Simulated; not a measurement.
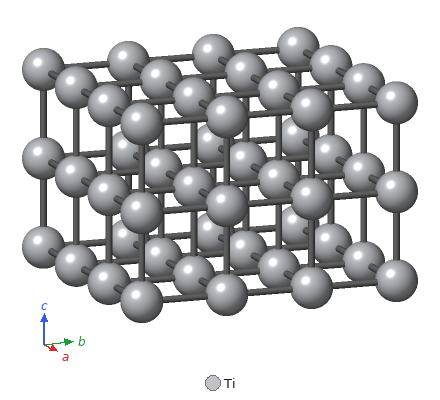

Ti (Pm-3m, No. 221): coordinates from a relaxation with DFT, r2SCAN, plane waves (500 eV) with PAW, scalar-relativistic; the starting structure was generated, so it need not be a known form of this composition.

```
CELL_PARAMETERS angstrom
2.68988 0.00000 0.00000
0.00000 2.68988 0.00000
0.00000 0.00000 2.68988
ATOMIC_POSITIONS crystal
Ti 0.00000 0.00000 0.00000
```

Question: What will a map of the projected electrostatic potential along [221] show? Computed as the sum of neutral-atom potentials (tabulated electron scattering factors, B = 0.5 Å²) projected along the beam and smoothed by 0.25 Å; brighter is more positive. The display is stretched by a gamma of 0.7; percentages refer to the linear signal.

Answer: The columns repeat on a centred rectangular net of 1.27 × 3.80 Å (plane group c2mm). All columns are alike (Ti). The shortest distance between visible columns is 1.27 Å in projection. Along the beam the structure repeats every 8.07 Å (by the cell; the image doesn't show it).

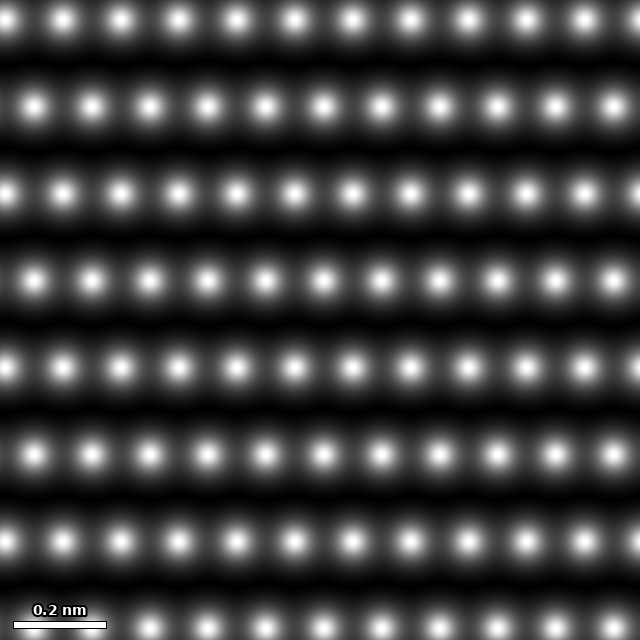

The simulated image.

Run time: a run of the r2SCAN relaxation behind this took 17 s (wall time) on 2 threads of Intel Xeon Platinum 8259CL (Skylake/Cascade Lake), with a peak memory of 0.42 GiB. The command was `dft run input.yaml --threads 2 --pin off --max-ram 6144MiB --backend cpu --events-out ev --progress --plain --runs-dir out`. The host was shared with other jobs. The program was a development build.
